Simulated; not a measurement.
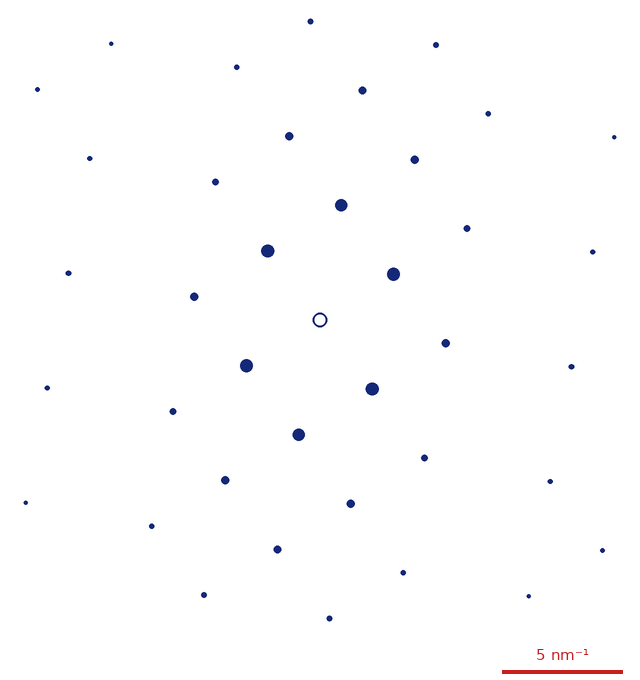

Computed electron diffraction pattern, 300 kV, single scattering only, B = 1 Å².

Q: Read the repeat vectors of the pattern off the scale bar.

A: The spots form a centred rectangular net with both shortest vectors at d = 2.75 Å, 84.8° apart.

Q: What is the point symmetry of the pattern, intensities included?

A: 2mm. A zero-layer kinematic pattern is always centrosymmetric (Friedel's law).

Q: Which crystal and zone produced it?

A: This cannot be fixed from one zone alone; the pattern is [211] of Te, space group P6_3/mmc (No. 194), a = 4.080 Å, c = 4.380 Å (hexagonal axes). The net vectors are -1 1 1 and 0 -1 1. Structure: the end point of a relaxation with DFT PBE, scalar-relativistic, plane waves, PAW; the starting structure was generated, so it need not be a known form of this composition.

Run time: the PBE cell relaxation behind this (2 atoms in its input) took 39 s of wall time on one thread (processor not recorded). The program was a development build.
